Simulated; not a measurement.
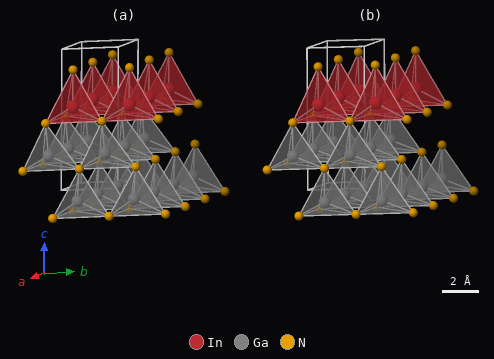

The structure of crystalline InGa2N3 (built on the MnCd2Te3-156 type type) before (left) and after (right) a relaxation, at one scale.

Style: polyhedral. Shown: the cell of the calculation, repeated 3 × 2 × 1 with one cell outlined, slightly off an axis.

Case: shaken.

All numbers below come from DFT, PBEsol, plane waves, PAW.

Input
```yaml
crystal:
  lattice:
    - [3.2750206515, 0.0179474303, -0.0192436668]
    - [-1.6219674001, 2.8141029634, 0.0360037252]
    - [-0.0475540119, 0.0752791378, 8.0769798032]
  atoms:
    - { symbol: In, position: [0.3546229356, 0.6715333558, 0.6532573217] }
    - { symbol: Ga, position: [-0.0138341242, -0.0175747729, 1.0143283848] }
    - { symbol: Ga, position: [0.6850964185, 0.361232823, 0.3290951343] }
    - { symbol: "N", position: [-0.0059768998, 0.0146252582, 0.2408829123] }
    - { symbol: "N", position: [0.6449687357, 0.2923481501, 0.5565974367] }
    - { symbol: "N", position: [0.3495153214, 0.6717379325, 0.9150037575] }
kpoints:
  mp_grid: { grid: [6, 6, 2] }
hamiltonian:
  xc: pbesol
scf:
  occupations: { method: fermi_dirac, width: 0.05 }
relax:
  f_tol: 0.01
  cell: {}
  max_steps: 120
output:
  write_density: true
  write_potential: true
  elf: true
  volumetric_format: npy
```

Launched with:
```bash
dft run input.yaml --threads 2 --pin off --max-ram 2211MiB --backend cpu --events-out ev --progress --plain --runs-dir out
```

Summarise the run.

Answer. Over 6 accepted moves (8 points after the start) the energy falls by 0.680 eV per cell of the calculation. Largest force component: 3.1 eV/Å at the start, 0.00041 eV/Å at the end. The pressure goes from 7.53 to 0.00 GPa. At 2 points the geometry stayed and the basis and grid were re-selected for the new cell (energy shift of 5.4 meV per cell of the calculation at most each time). The atom that moves furthest relative to the cell is Ga3 (0.12 Å roughly along [−2 −3 −1]). By element the largest moves are Ga 0.12 Å, N 0.12 Å, In 0.09 Å. The volume changes by +2.1 %, with a 3.275 → 3.290 Å (+0.5 %), b 3.248 → 3.290 Å (+1.3 %), c 8.077 → 8.128 Å (+0.6 %), α 88.7° → 90.0°, β 90.7° → 90.0°, γ 119.6° → 120.0°. Near-neighbour distances that change, for instance: In1–N5 1.906 → 2.090 Å, Ga2–N4 1.834 → 1.944 Å, Ga2–N6 2.093 → 1.996 Å, In1–N5 (another image) 2.167 → 2.090 Å. Among the angles between lasting bonds that change: N6–Ga2–N6 102.2° → 111.0°, Ga2–N6–Ga2 102.2° → 111.0°, N4–Ga2–N6 115.8° → 107.9°. The space group (tolerance 0.01 Å) goes from P1 (No. 1) to P3m1 (No. 156). The run took 51 s on 2 threads of Intel(R) Xeon(R) Processor @ 2.70GHz, on a shared host, peak memory 0.45 GiB.
